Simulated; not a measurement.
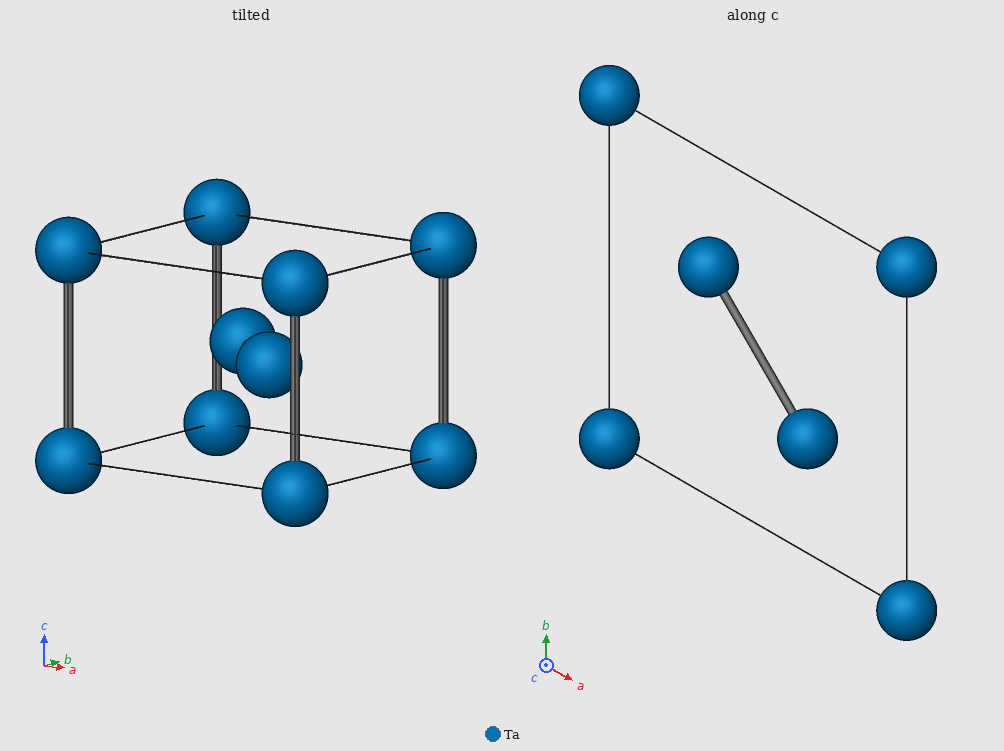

A ball-and-stick rendering, viewed slightly off an axis and along the c axis. The outline marks the conventional unit cell.

Cell: a = 4.86 Å, b = 4.86 Å, c = 2.73 Å, α = 90.00°, β = 90.00°, γ = 120.00°.

Pairs joined by sticks: Ta–Ta up to 3.06 Å (cut-off distances).

### How many atoms does the cell contain?

3 (tantalum), counting shared atoms by their share.

### Which space group does it belong to?

P6/mmm (No. 191), with Ta on 1a and Ta on 2d.

### Which known structure type is this?

Ω phase (AlB₂-like).

The structure was taken from a textbook structure type filled with this element (whether it is the usual form wasn't checked). The picture shows the end point of a geometry optimisation with the program, DFT PBE, scalar-relativistic, plane waves, PAW.

Run time: the PBE cell relaxation behind this (3 atoms in its input) took 69 s of wall time on one thread (processor not recorded). The program was a development build.
